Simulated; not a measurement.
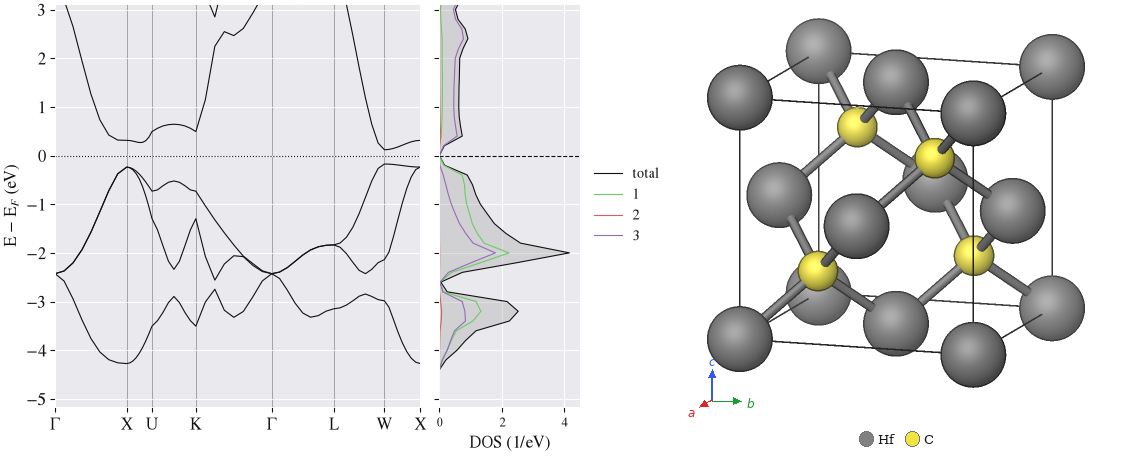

Band structure and density of states, beside the structure. Energies are counted from the Fermi level. The path runs straight from each named point to the next. The partial curves are projected on atomic shells.

The material is HfC, space group F-43m, 2 atoms in the cell; a = 3.57 Å, b = 3.57 Å, c = 3.57 Å, α = 60.00°, β = 60.00°, γ = 60.00°.

Method: DFT, PBE, all-electron LAPW, scalar-relativistic, no spin polarisation, 11×11×11 k mesh, Fermi-Dirac smearing of 0.08 eV.

Assign each number in the legend. The candidates: C 2p, C 2s, Hf 5d.

1 is C 2p; 2 is C 2s; 3 is Hf 5d.

What does the band structure say about the gap?

The material is gapped. The gap along this path is 0.29 eV and direct: both edges lie at W.

Spin-orbit coupling is left out, which matters for Hf.

Time and hardware: the run behind this (2 atoms in its input) took 39 s of wall time on one thread (processor not recorded). The program was a development build.
